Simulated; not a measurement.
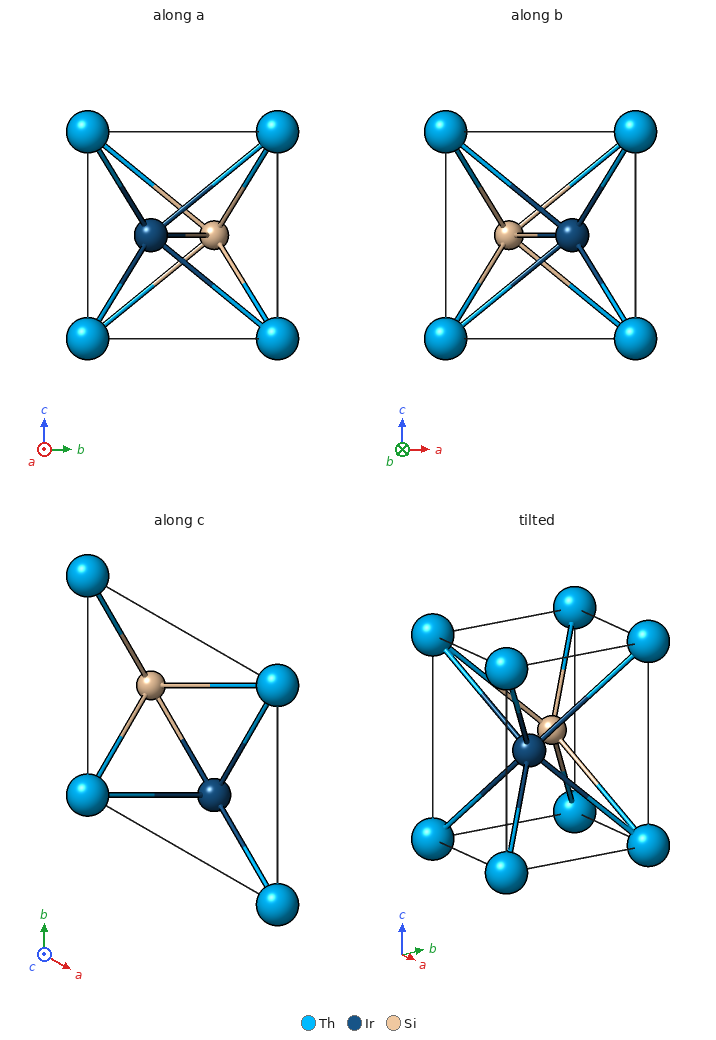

The image is a ball-and-stick drawing of a crystal, viewed along the a axis, along the b axis, along the c axis and slightly off an axis. Atoms at the boundary of the conventional unit cell (the box) are drawn once for each face, edge or corner they touch.

Lattice parameters: a = 4.183 Å, b = 4.183 Å, c = 3.946 Å, α = 90.00°, β = 90.00°, γ = 120.00°.

Question: Give the atomic positions as a table of Wyckoff sites.

Answer: Space group P-6m2 (No. 187).
```csv
atom,site,x,y,z
Th,1a,0.0000,0.0000,0.0000
Ir,1f,0.6667,0.3333,0.5000
Si,1d,0.3333,0.6667,0.5000
```

The model was built from a structure type filled with these elements by a generator (whether the compound takes this form wasn't checked). It was relaxed at fixed volume with DFT PBEsol, scalar-relativistic, plane waves, PAW.

Time and hardware: the PBEsol fixed-volume relaxation behind this (3 atoms in its input) took 22 s of wall time on 4 threads (processor not recorded). The program was a development build.
